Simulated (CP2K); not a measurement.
Run report: Ta, geometry relaxation (part 3 of 3)

Continued. System: Ta (Pm-3n, 8 atoms in the cell). Method: DFT, PBE, Gaussian and plane waves, basis DZVP-MOLOPT-SR-GTH, GTH potentials (CP2K 2026.2); 5×5×5 k-mesh. The geometry comes from this level: r2SCAN.

Geometry of the input (Å; fractional positions):
```
5.2928  0.0000  0.0000
0.0000  5.2928  0.0000
-0.0000  -0.0000  5.2928
Ta 0.0000  0.0000  -0.0000
Ta 0.5000  0.5000  0.5000
Ta 0.2500  -0.0000  0.5000
Ta 0.7500  0.0000  0.5000
Ta 0.5000  0.7500  -0.0000
Ta 0.5000  0.2500  -0.0000
Ta -0.0000  0.5000  0.7500
Ta -0.0000  0.5000  0.2500
```

What the program printed, continued
```
 OPT| **************************************************************************
 OPT| Step number                                                              2
 OPT| Optimization method                                                   BFGS
 OPT| Total energy [hartree]                                     -465.8651057719
 OPT| Internal pressure [bar]                                      38.2275704132
 OPT| Effective energy change [hartree]                            -0.0000473628
 OPT| Predicted energy change [hartree]                            -0.0000471700
 OPT| Scaling factor                                                0.0000000000
 OPT| Step size                                                     0.0123962428
 OPT| Trust radius                                                  0.4724315332
 OPT| Decrease in energy                                                     YES
 OPT| Used time [s]                                                       75.813
 OPT|
 OPT| Maximum step size                                             0.0123962428
 OPT| Convergence limit for maximum step size                       0.0030000000
 OPT| Maximum step size is converged                                          NO
 OPT|
 OPT| RMS step size                                                 0.0039200362
 OPT| Convergence limit for RMS step size                           0.0015000000
 OPT| RMS step size is converged                                              NO
 OPT|
 OPT| Maximum gradient                                              0.0000130390
 OPT| Convergence limit for maximum gradient                        0.0003000000
 OPT| Maximum gradient is converged                                          YES
 OPT|
 OPT| RMS gradient                                                  0.0000041233
 OPT| Convergence limit for RMS gradient                            0.0003000000
 OPT| RMS gradient is converged                                              YES
 OPT|
 OPT| Pressure deviation [bar]                                     38.2275704132
 OPT| Pressure tolerance [bar]                                    300.0000000000
 OPT| Pressure is converged                                                  YES
 OPT| **************************************************************************
 OPT| Estimated peak process memory after this step [MiB]                    741

 --------------------------
 OPTIMIZATION STEP:      3
 --------------------------

 CELL| Volume [angstrom^3]:                                           148.970165
 CELL| Vector a [angstrom]:       5.301     0.000     0.000   |a| =     5.301105
 CELL| Vector b [angstrom]:       0.000     5.301     0.000   |b| =     5.301105
 CELL| Vector c [angstrom]:       0.000     0.000     5.301   |c| =     5.301105
 CELL| Angle (b,c), alpha [degree]:                                    90.000000
 CELL| Angle (a,c), beta  [degree]:                                    90.000000
 CELL| Angle (a,b), gamma [degree]:                                    90.000000
 CELL| Numerically orthorhombic:                                             YES
 CELL| Periodicity                                                           XYZ

 Extrapolation method: initial_guess

 Number of electrons:                                                        104
 Number of occupied orbitals:                                                 52
 Number of molecular orbitals:                                                66

 Number of orbital functions:                                                208
 Number of independent orbital functions:                                    208

 SCF WAVEFUNCTION OPTIMIZATION

  ------------------------------------------------------------------------------
     1 Broy./Diag. 0.30E+00    3.7     0.47825298      -469.3643539845 -4.69E+02
     2 Broy./Diag. 0.30E+00    4.5     0.12890109      -469.7416345544 -3.77E-01
     3 Broy./Diag. 0.30E+00    4.5     0.14809068      -467.0552162131  2.69E+00
     4 Broy./Diag. 0.30E+00    4.5     0.01596799      -465.7087099178  1.35E+00
     5 Broy./Diag. 0.30E+00    4.5     0.02382926      -465.7938147714 -8.51E-02
     6 Broy./Diag. 0.30E+00    4.5     0.00157423      -465.8714543893 -7.76E-02
     7 Broy./Diag. 0.30E+00    4.5     0.00030820      -465.8658631783  5.59E-03
     8 Broy./Diag. 0.30E+00    4.5     0.00002860      -465.8652452516  6.18E-04
     9 Broy./Diag. 0.30E+00    4.5     0.00007936      -465.8652849776 -3.97E-05
    10 Broy./Diag. 0.30E+00    4.4     0.00000460      -465.8653486404 -6.37E-05
    11 Broy./Diag. 0.30E+00    4.5     0.00000386      -465.8652233676  1.25E-04
    12 Broy./Diag. 0.30E+00    4.5     0.00000233      -465.8651457742  7.76E-05
    13 Broy./Diag. 0.30E+00    4.5     0.00000166      -465.8651135878  3.22E-05
    14 Broy./Diag. 0.30E+00    4.5     0.00000019      -465.8651054445  8.14E-06

  *** SCF run converged in    14 steps ***

  Electronic density on regular grids:       -104.0000000019       -0.0000000019
  Core density on regular grids:              103.9999999881       -0.0000000119
  Total charge density on r-space grids:       -0.0000000138
  Total charge density g-space grids:          -0.0000000138

  Overlap energy of the core charge distribution:               0.00000002469262
  Self energy of the core charge distribution:               -693.44028814233320
  Core Hamiltonian energy:                                    148.28439734087252
  Hartree energy:                                             134.05442618680186
  Exchange-correlation energy:                                -54.76341655058625
  Electronic entropic energy:                                  -0.00022430378169
  Fermi energy:                                                 0.46193591223509

  Total energy:                                              -465.86510544445781
  Total energy (extrapolated to T->0):                       -465.86499329256696

 ENERGY| Total FORCE_EVAL ( QS ) energy [hartree]           -465.865105773227128

 FORCES| Atomic forces [hartree/bohr]
 FORCES|   Atom     x               y               z               |f|
 FORCES|      1  2.25801288E-10 -1.60848304E-09  2.16896247E-09   2.70972362E-09
 FORCES|      2  5.14426224E-10 -2.09719348E-10  7.09694459E-10   9.01267313E-10
 FORCES|      3 -1.56121059E-09  1.24387208E-10 -8.06060308E-10   1.76141531E-09
 FORCES|      4  1.37164728E-09  1.18963105E-10 -7.99927246E-10   1.59231029E-09
 FORCES|      5 -8.08393766E-10 -1.36551385E-09  1.41194169E-10   1.59313036E-09
 FORCES|      6 -8.06158416E-10  1.56251500E-09  1.43423760E-10   1.76406204E-09
 FORCES|      7  5.29126919E-10 -5.25494112E-10 -7.73951663E-10   1.07476534E-09
 FORCES|      8  5.35479532E-10 -5.19812424E-10 -7.73860154E-10   1.07508271E-09
 FORCES| Sum     7.18470737E-13 -2.42315746E-09  9.47548993E-12
 FORCES| Total atomic force                                       2.42317609E-09

 STRESS| Analytical stress tensor [bar]
 STRESS|                        x                   y                   z
 STRESS|      x        1.45907833145E-01   1.26550952000E-04  -6.01909231951E-05
 STRESS|      y        1.26550952000E-04   1.45907966231E-01  -1.25712018351E-04
 STRESS|      z       -6.01909231951E-05  -1.25712018351E-04   1.92147960620E-01
 STRESS| 1/3 Trace                                             1.61321253332E-01
 STRESS| Determinant                                           4.09065415756E-03

 STRESS| Eigenvectors and eigenvalues of the analytical stress tensor [bar]
 STRESS|                        1                   2                   3
 STRESS| Eigenvalues   1.45781302425E-01   1.46034075933E-01   1.92148381637E-01
 STRESS|      x           0.706925113828      0.707287190329     -0.001309135630
 STRESS|      y          -0.707287695037      0.706920579630     -0.002722231539
 STRESS|      z          -0.000999944578      0.002850349363      0.999995437799

 SPGR STRESS| Symmetrized stress tensor [GPa]
 SPGR STRESS|                        x                   y                   z
 SPGR STRESS|      x        1.61321253332E-05   1.23781787796E-25   1.23781787796E-25
 SPGR STRESS|      y        1.23781787796E-25   1.61321253332E-05   1.23781787796E-25
 SPGR STRESS|      z        1.23781787796E-25   1.23781787796E-25   1.61321253332E-05
 SPGR STRESS| 1/3 Trace                                             1.61321253332E-05
 SPGR STRESS| Determinant                                           4.19831250337E-15

 SPGR STRESS| Eigenvectors and eigenvalues of the symmetrized stress tensor [GPa]
 SPGR STRESS|                        1                   2                   3
 SPGR STRESS| Eigenvalues   1.61321253332E-05   1.61321253332E-05   1.61321253332E-05
 SPGR STRESS|      x           0.000000000000      0.000000000000      1.000000000000
 SPGR STRESS|      y           1.000000000000      0.000000000000      0.000000000000
 SPGR STRESS|      z           0.000000000000      1.000000000000      0.000000000000

 OPT| **************************************************************************
 OPT| Step number                                                              3
 OPT| Optimization method                                                   BFGS
 OPT| Total energy [hartree]                                     -465.8651057732
 OPT| Internal pressure [bar]                                       0.1613212533
 OPT| Effective energy change [hartree]                            -0.0000000013
 OPT| Predicted energy change [hartree]                            -0.0000000013
 OPT| Scaling factor                                                0.0000000000
 OPT| Step size                                                     0.0000640454
 OPT| Trust radius                                                  0.4724315332
 OPT| Decrease in energy                                                     YES
 OPT| Used time [s]                                                       75.246
 OPT|
 OPT| Maximum step size                                             0.0000640454
 OPT| Convergence limit for maximum step size                       0.0030000000
 OPT| Maximum step size is converged                                         YES
 OPT|
 OPT| RMS step size                                                 0.0000202529
 OPT| Convergence limit for RMS step size                           0.0015000000
 OPT| RMS step size is converged                                             YES
 OPT|
 OPT| Maximum gradient                                              0.0000000550
 OPT| Convergence limit for maximum gradient                        0.0003000000
 OPT| Maximum gradient is converged                                          YES
 OPT|
 OPT| RMS gradient                                                  0.0000000174
 OPT| Convergence limit for RMS gradient                            0.0003000000
 OPT| RMS gradient is converged                                              YES
 OPT|
 OPT| Pressure deviation [bar]                                      0.1613212533
 OPT| Pressure tolerance [bar]                                    300.0000000000
 OPT| Pressure is converged                                                  YES
 OPT| **************************************************************************
 OPT| Estimated peak process memory after this step [MiB]                    742

 *******************************************************************************
 ***                    GEOMETRY OPTIMIZATION COMPLETED                      ***
 *******************************************************************************

 write_final_structure: Optimization converged, writing XYZ file gladly:
  run-FINAL-1_3.xyz

 write_final_structure: Optimization converged, writing CIF file gladly:
  run-FINAL-1_3.cif

 write_final_structure: Done!

                    Reevaluating energy at the minimum

 CELL| Volume [angstrom^3]:                                           148.970165
 CELL| Vector a [angstrom]:       5.301     0.000     0.000   |a| =     5.301105
 CELL| Vector b [angstrom]:       0.000     5.301     0.000   |b| =     5.301105
 CELL| Vector c [angstrom]:       0.000     0.000     5.301   |c| =     5.301105
 CELL| Angle (b,c), alpha [degree]:                                    90.000000
 CELL| Angle (a,c), beta  [degree]:                                    90.000000
 CELL| Angle (a,b), gamma [degree]:                                    90.000000
 CELL| Numerically orthorhombic:                                             YES
 CELL| Periodicity                                                           XYZ

 Extrapolation method: initial_guess

 Number of electrons:                                                        104
 Number of occupied orbitals:                                                 52
 Number of molecular orbitals:                                                66

 Number of orbital functions:                                                208
 Number of independent orbital functions:                                    208

 SCF WAVEFUNCTION OPTIMIZATION

  ------------------------------------------------------------------------------
     1 Broy./Diag. 0.30E+00    3.6     0.47825298      -469.3643539139 -4.69E+02
     2 Broy./Diag. 0.30E+00    4.5     0.12890109      -469.7416345544 -3.77E-01
     3 Broy./Diag. 0.30E+00    4.5     0.14809068      -467.0552162131  2.69E+00
     4 Broy./Diag. 0.30E+00    4.5     0.01596799      -465.7087099178  1.35E+00
     5 Broy./Diag. 0.30E+00    4.5     0.02382926      -465.7938147714 -8.51E-02
     6 Broy./Diag. 0.30E+00    4.5     0.00157423      -465.8714543893 -7.76E-02
     7 Broy./Diag. 0.30E+00    4.5     0.00030820      -465.8658631783  5.59E-03
     8 Broy./Diag. 0.30E+00    4.5     0.00002860      -465.8652452516  6.18E-04
     9 Broy./Diag. 0.30E+00    4.5     0.00007936      -465.8652849776 -3.97E-05
    10 Broy./Diag. 0.30E+00    4.5     0.00000460      -465.8653486404 -6.37E-05
    11 Broy./Diag. 0.30E+00    4.5     0.00000386      -465.8652233676  1.25E-04
    12 Broy./Diag. 0.30E+00    4.6     0.00000233      -465.8651457742  7.76E-05
    13 Broy./Diag. 0.30E+00    4.5     0.00000166      -465.8651135878  3.22E-05
    14 Broy./Diag. 0.30E+00    4.5     0.00000019      -465.8651054445  8.14E-06

  *** SCF run converged in    14 steps ***

  Electronic density on regular grids:       -104.0000000019       -0.0000000019
  Core density on regular grids:              103.9999999881       -0.0000000119
  Total charge density on r-space grids:       -0.0000000138
  Total charge density g-space grids:          -0.0000000138

  Overlap energy of the core charge distribution:               0.00000002469262
  Self energy of the core charge distribution:               -693.44028814233320
  Core Hamiltonian energy:                                    148.28439734087308
  Hartree energy:                                             134.05442618680169
  Exchange-correlation energy:                                -54.76341655058629
  Electronic entropic energy:                                  -0.00022430378169
  Fermi energy:                                                 0.46193591223508

  Total energy:                                              -465.86510544445736
  Total energy (extrapolated to T->0):                       -465.86499329256651

 ENERGY| Total FORCE_EVAL ( QS ) energy [hartree]           -465.865105444457356
```

Trajectory as extended XYZ (Å, eV, eV/Å), 3 frames, from step=0 to step=2
```
8
Lattice="5.2945 0.0000 0.0000 0.0000 5.2945 0.0000 0.0000 0.0000 5.2945" Properties=species:S:1:pos:R:3:forces:R:3 step=0 energy=-12676.83393
Ta    0.0000    0.0000    0.0000    0.0000   0.0000   0.0000
Ta    2.6473    2.6473    2.6473    0.0000   0.0000   0.0000
Ta    1.3236    0.0000    2.6473    0.0000   0.0000   0.0000
Ta    3.9709    0.0000    2.6473    0.0000   0.0000   0.0000
Ta    2.6473    3.9709    0.0000    0.0000   0.0000   0.0000
Ta    2.6473    1.3236    0.0000    0.0000   0.0000   0.0000
Ta    0.0000    2.6473    3.9709    0.0000   0.0000   0.0000
Ta    0.0000    2.6473    1.3236    0.0000   0.0000   0.0000
8
Lattice="5.3011 0.0000 0.0000 0.0000 5.3011 0.0000 0.0000 0.0000 5.3011" Properties=species:S:1:pos:R:3:forces:R:3 step=1 energy=-12676.83522
Ta    0.0000    0.0000    0.0000    0.0000   0.0000   0.0000
Ta    2.6505    2.6505    2.6505    0.0000   0.0000   0.0000
Ta    1.3253    0.0000    2.6505    0.0000   0.0000   0.0000
Ta    3.9758    0.0000    2.6505    0.0000   0.0000   0.0000
Ta    2.6505    3.9758    0.0000    0.0000   0.0000   0.0000
Ta    2.6505    1.3253    0.0000    0.0000   0.0000   0.0000
Ta    0.0000    2.6505    3.9758    0.0000   0.0000   0.0000
Ta    0.0000    2.6505    1.3253    0.0000   0.0000   0.0000
8
Lattice="5.3011 0.0000 0.0000 0.0000 5.3011 0.0000 0.0000 0.0000 5.3011" Properties=species:S:1:pos:R:3:forces:R:3 step=2 energy=-12676.83522
Ta    0.0000    0.0000    0.0000    0.0000   0.0000   0.0000
Ta    2.6506    2.6506    2.6506    0.0000   0.0000   0.0000
Ta    1.3253    0.0000    2.6506    0.0000   0.0000   0.0000
Ta    3.9758    0.0000    2.6506    0.0000   0.0000   0.0000
Ta    2.6506    3.9758    0.0000    0.0000   0.0000   0.0000
Ta    2.6506    1.3253    0.0000    0.0000   0.0000   0.0000
Ta    0.0000    2.6506    3.9758    0.0000   0.0000   0.0000
Ta    0.0000    2.6506    1.3253    0.0000   0.0000   0.0000
```

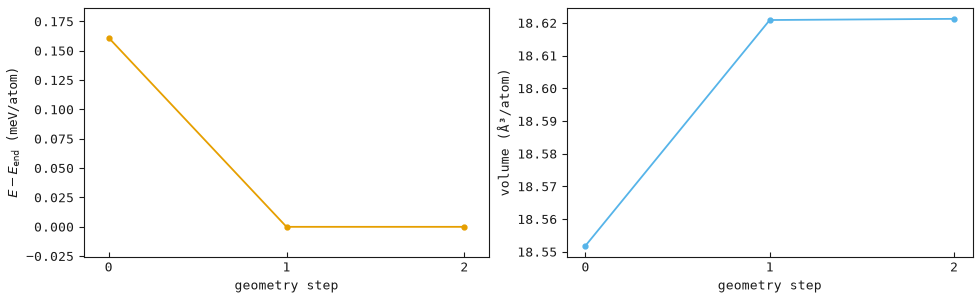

Fig. 1: Progress of the relaxation, step by step (steps are counted from 0). No atom moves by more than 0.005 Å relative to the cell. Over 2 geometry steps the energy falls by 0.2 meV per atom. All forces vanish by symmetry, so only the cell relaxes.

Time and hardware: the PBE relaxation behind this (8 atoms in its input) took 6.1 min of wall time on 2 threads of Arm Neoverse V2. Command: `cp2k.psmp -i run.inp`. The host was shared with other jobs.
